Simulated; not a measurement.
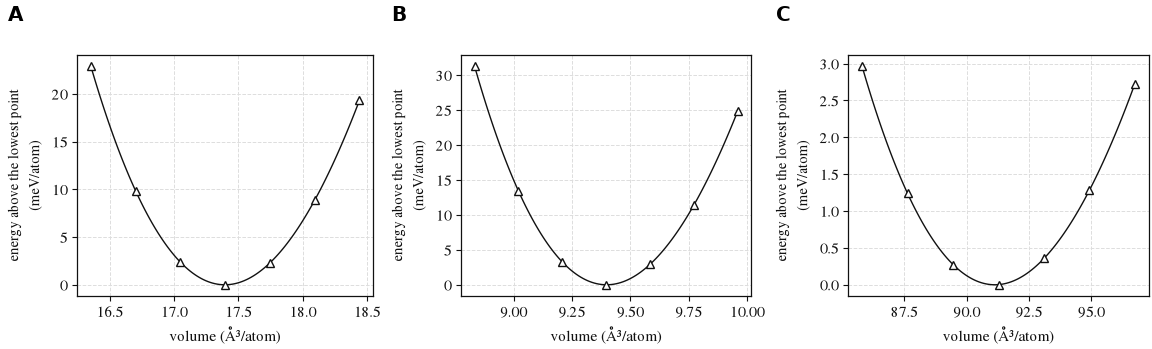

Each panel shows the energy above the lowest point against volume for one of these solids: Nb₂O₅, Pn-3m (No. 224); Rb, Im-3m (No. 229); Ti, Fm-3m (No. 225).

Method: equation of state of a cubic crystal from periodic Kohn-Sham density functional theory without spin, third-order Birch-Murnaghan fit to the free energies; pressure corrected for the finite basis (development build). Level: PBE.

**Match the panels to the solids.**

A is Ti (energy above the lowest point from 0.0 meV/atom to 22.9 meV/atom, V0 17.39 Å³/atom, B0 107 GPa); B is Nb₂O₅ (energy above the lowest point from 0.0 meV/atom to 31.3 meV/atom, V0 9.398 Å³/atom, B0 263 GPa); C is Rb (energy above the lowest point from 0.000 meV/atom to 2.966 meV/atom, V0 91.13 Å³/atom, B0 2.77 GPa).

For Nb₂O₅, limits of the calculation: cubic model structure, not the ambient form.

For Ti, limits of the calculation: cubic model structure, not the ambient form; modest k-mesh, values are not fully converged in k.
